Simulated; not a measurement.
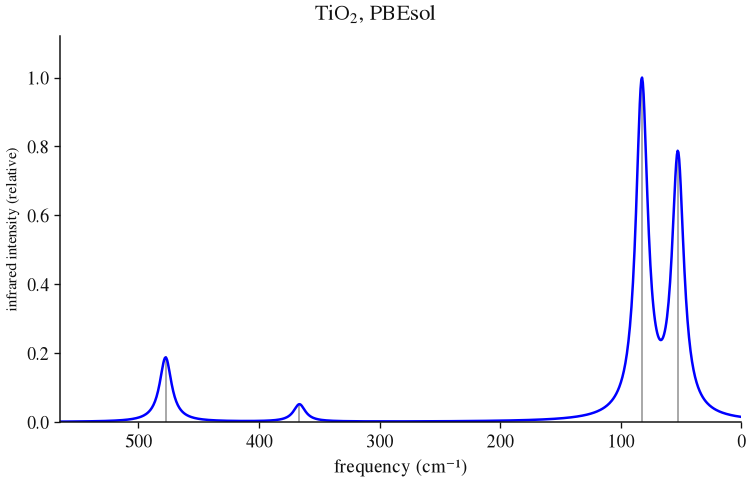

Plotted: infrared spectrum of the zone-centre phonons for TiO₂, space group P4_2/mnm (No. 136) (cell built by us, not taken from a database). Lines are broadened by Lorentzians of 12 cm⁻¹ full width; the spectrum is scaled to its strongest line. These are zero-field (TO) frequencies; inactive modes don't show.

The given structure:
```cif
data_structure
_symmetry_space_group_name_H-M 'P 1'
_symmetry_Int_Tables_number 1
_cell_length_a 4.5913
_cell_length_b 4.5913
_cell_length_c 2.9390
_cell_angle_alpha 90.000
_cell_angle_beta 90.000
_cell_angle_gamma 90.000
_cell_volume 61.95
loop_
_atom_site_label
_atom_site_type_symbol
_atom_site_fract_x
_atom_site_fract_y
_atom_site_fract_z
_atom_site_occupancy
Ti1 Ti 0.50000 0.50000 0.50000 1
Ti2 Ti 0.00000 0.00000 0.00000 1
O1 O 0.19556 0.80444 0.50000 1
O2 O 0.80444 0.19556 0.50000 1
O3 O 0.30444 0.30444 0.00000 1
O4 O 0.69556 0.69556 0.00000 1
```

How it was computed, with an electronic-structure code: perturbation theory at the zone centre of a relaxed insulator, optical modes (intensities summed over a level), dielectric tensors and Born charges, a negative frequency is imaginary, spin-unpolarised plane waves. Level: PBEsol.

- periodic directions: 3
- potentials: PAW
- wave cutoff: 420 eV
- k mesh: 4×4×6

> Which are the strongest infrared lines?

The strongest infrared line is at 82.4 cm⁻¹, followed by 52.6 (77 % of it) and 477.4 (19 % of it).

Keep in mind: empty bands loosely converged; response not fully shown to be converged on the k mesh; reference bands not vouched for.

The computed values:

| frequency (cm⁻¹) | degeneracy | infrared ((debye/Å)²/amu) |
| --- | --- | --- |
| 52.6 | 1 | 141 |
| 71.4 | 1 | 0 |
| 82.4 | 2 | 183 |
| 141.4 | 1 | 0 |
| 366.4 | 2 | 9.51 |
| 373.2 | 1 | 0 |
| 415.9 | 1 | 0 |
| 447.4 | 2 | 0 |
| 477.4 | 2 | 35.3 |
| 589.5 | 1 | 0 |
| 795.2 | 1 | 0 |

Time and hardware: the PBEsol phonon run behind this took 38 s (wall time) on one NVIDIA H100 GPU, with 2 threads of AMD EPYC 7R13 (Zen 3). The host was shared, so the time is rough. The program was a development build.
